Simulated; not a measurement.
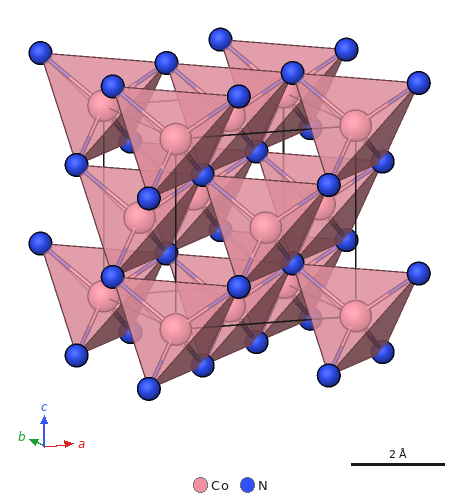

Reference structure: solid CoN (built on the zincblende type). Style: polyhedral. Shown: the conventional cell (4 times the calculation's cell), slightly off an axis. Lengths and directions refer to the drawn axes.

Theory: DFT PBEsol, scalar-relativistic, plane waves, PAW. (plane-wave cutoff 420 eV; k-point mesh 12 × 12 × 12; occupations gaussian; smearing width 0.05 eV; collinear spin)

The variant: All lengths are scaled by +0.7 % (volume +2.0 %), the atoms keeping their fractional coordinates. No relaxation follows.

**What is the effect?**

Some distances before and after: Co–N 1.817 → 1.829 Å. The space group stays F-43m (No. 216). Energy change: +3.0 meV per atom. Pressure: 0.1 GPa before, −5.1 GPa after. All forces vanish by symmetry.

Wall times with 2 atoms in the input: PBEsol single point, 4.1 s; PBEsol elastic-constant run, 61 s. They ran on 4 threads (processor not recorded). Each time covers all that its run computed. The program was a development build.
